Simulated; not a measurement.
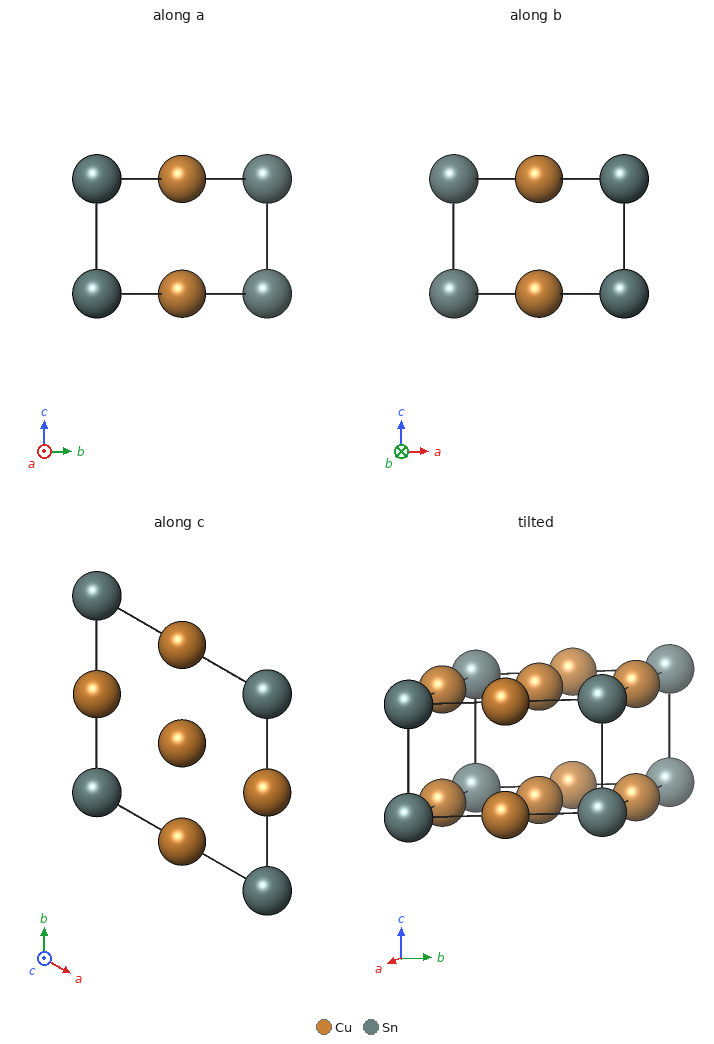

We look at a spheres-only model of the crystal along the a axis, along the b axis, along the c axis and slightly off an axis. The frame is the conventional unit cell; atoms at its boundary are shown with their periodic copies.

Lattice parameters: a = 5.1781 Å, b = 5.1781 Å, c = 3.0229 Å, α = 90.000°, β = 90.000°, γ = 120.000°.

Write down what is shown as a CIF with its space group and independent sites.

Answer.
```cif
data_structure
_symmetry_space_group_name_H-M 'P 6/m m m'
_symmetry_Int_Tables_number 191
_cell_length_a 5.1781
_cell_length_b 5.1781
_cell_length_c 3.0229
_cell_angle_alpha 90.000
_cell_angle_beta 90.000
_cell_angle_gamma 120.000
_cell_volume 70.19
loop_
_atom_site_label
_atom_site_type_symbol
_atom_site_symmetry_multiplicity
_atom_site_Wyckoff_symbol
_atom_site_fract_x
_atom_site_fract_y
_atom_site_fract_z
_atom_site_occupancy
Cu1 Cu 3 f 0.5000 0.0000 0.0000 1
Sn1 Sn 1 a 0.0000 0.0000 0.0000 1
```

Provenance: a random cell made by a generator, so it need not be a real form of the compound. What is shown is the relaxed result from the program, DFT PBE, scalar-relativistic, plane waves, PAW.

Run time: the PBE cell relaxation behind this (4 atoms in its input) needed 58 s of wall time on one thread of Intel Xeon 6975P-C (Granite Rapids), with a peak memory of 0.66 GiB. Command: `dft run input.yaml --threads 1 --pin off --max-ram 2560MiB --backend cpu --events-out ev --progress --plain --runs-dir out`. The host was shared, so the time is rough. The program was a development build.
